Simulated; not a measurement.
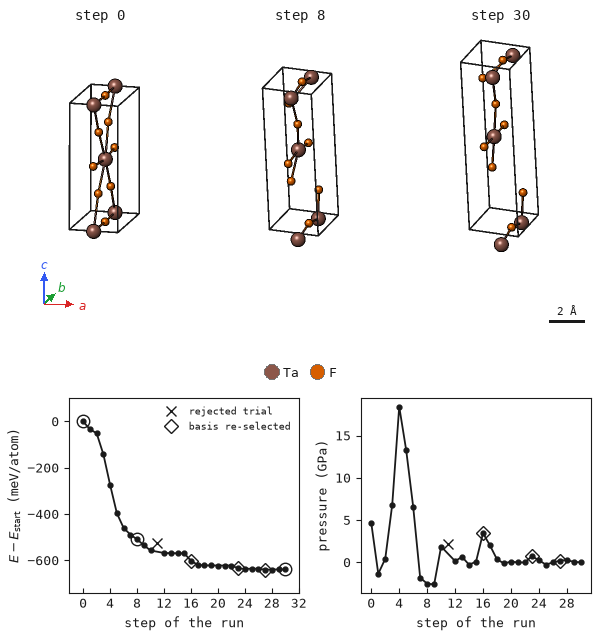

Frames of a relaxation of solid TaF$_{3}$ (a generated structure, set up in P1) (coarse preliminary run), marked on the history of the run. The picture is a ball-and-stick view of the cell of the calculation, seen slightly off an axis.

The calculation used an electronic-structure code, DFT PBE, scalar-relativistic, plane waves, PAW. Set-up: plane-wave cutoff 420 eV; k-point mesh 8 × 6 × 4; occupations gaussian; smearing width 0.2 eV; no spin polarisation; cell and atoms relaxed; force threshold 0.025 eV/Å; at most 60 steps.

Question: What happens along the run?

Answer: The run was cut off at its time limit before it had confirmed the relaxation, so the last structure need not be the relaxed one. The energy falls by 639 meV per atom in 26 accepted moves (30 points after the start). The largest force component goes from 2.2 to 0.017 eV/Å. The pressure goes from 4.64 to 0.01 GPa. The line search rejected the trial step at point 11 of the run, counted from 0. The SCF was repeated 3 times at an unchanged geometry on a basis and grid sized afresh for the cell, which shifted the energy by 32.4 meV per atom at most. The largest move relative to the cell is that of an F atom, 1.49 Å along [2 2 −1]. Largest moves by element: F 1.49 Å, Ta 0.77 Å. The drawn cell changes as follows: a 2.877 → 2.916 Å (+1.4 %), b 4.300 → 4.117 Å (−4.2 %), c 7.486 → 9.785 Å (+30.7 %), α 89.7° → 84.2°, β 89.3° → 97.8°, γ 89.3° → 90.0°; the volume changes by +25.0 %. Near-neighbour distances that change, for instance: F–Ta 2.111 → 4.531 Å, F–Ta 2.257 → 4.553 Å, F–Ta 2.205 → 3.694 Å, F–Ta 3.485 → 2.152 Å. New bonds form: F–Ta (3.49 → 2.15 Å). Bonds break: F–Ta (2.11 → 4.53 Å), F–Ta (2.20 → 3.69 Å), F–Ta (2.26 → 4.55 Å). Among the angles between lasting bonds that change: F–Ta–F 119.6° → 176.9°, F–Ta–F 123.5° → 92.7°, F–Ta–F 56.6° → 86.9°. The space group stays P1 (No. 1). From step 0 to 8: an F atom moves most (0.96 Å), volume +14.5 %, energy −509 meV per atom. From step 8 to 30: an F atom moves most (0.54 Å), volume +9.2 %, energy −130 meV per atom.

```csv
step,"E − E(0), meV/atom","largest force component, eV/Å","pressure, GPa","volume, Å³/atom",note
0,0.00,2.2246,4.64,11.574,
1,-33.65,0.7879,-1.35,12.211,
2,-51.18,0.6957,0.43,11.893,
3,-142.04,1.2544,6.83,11.519,
4,-274.16,1.1571,18.43,11.425,
5,-396.26,0.9299,13.27,12.218,
6,-459.68,0.6601,6.58,12.696,
7,-488.33,0.5754,-1.82,13.181,
8,-509.16,0.3738,-2.52,13.253,
9,-534.59,0.9899,-2.61,13.074,
10,-557.05,1.1289,1.87,12.547,
11,-523.99,3.1305,2.22,12.410,rejected
12,-567.92,0.3608,0.15,12.564,
13,-568.72,0.2014,0.65,12.489,
14,-569.20,0.0596,-0.27,12.585,
15,-569.34,0.0216,0.09,12.571,
16,-601.71,0.0208,3.46,12.571,"same geometry, new basis"
17,-618.73,0.1323,2.00,12.947,
18,-621.44,0.2941,0.36,13.489,
19,-621.69,0.2088,-0.12,13.579,
21,-621.97,0.0416,0.00,13.583,
22,-621.99,0.0044,-0.01,13.582,
23,-634.35,0.0040,0.74,13.582,"same geometry, new basis"
24,-636.58,0.0449,0.24,13.885,
25,-635.58,0.0744,-0.25,14.172,
26,-635.86,0.0062,-0.01,14.134,
27,-639.77,0.0075,0.20,14.134,"same geometry, new basis"
28,-639.51,0.1515,0.28,14.289,
29,-638.86,0.0479,0.06,14.487,
30,-638.97,0.0173,0.01,14.471,
```

Timing: the PBE cell relaxation behind this (8 atoms in its input) was stopped at its time limit after 9.3 min of wall time on one thread of Intel Xeon 6975P-C (Granite Rapids), with a peak memory of 0.63 GiB. The command was `dft run input.yaml --threads 1 --pin off --max-ram 2560MiB --backend cpu --events-out ev --progress --plain --runs-dir out`. The host was shared, so the time is rough. The program was a development build.
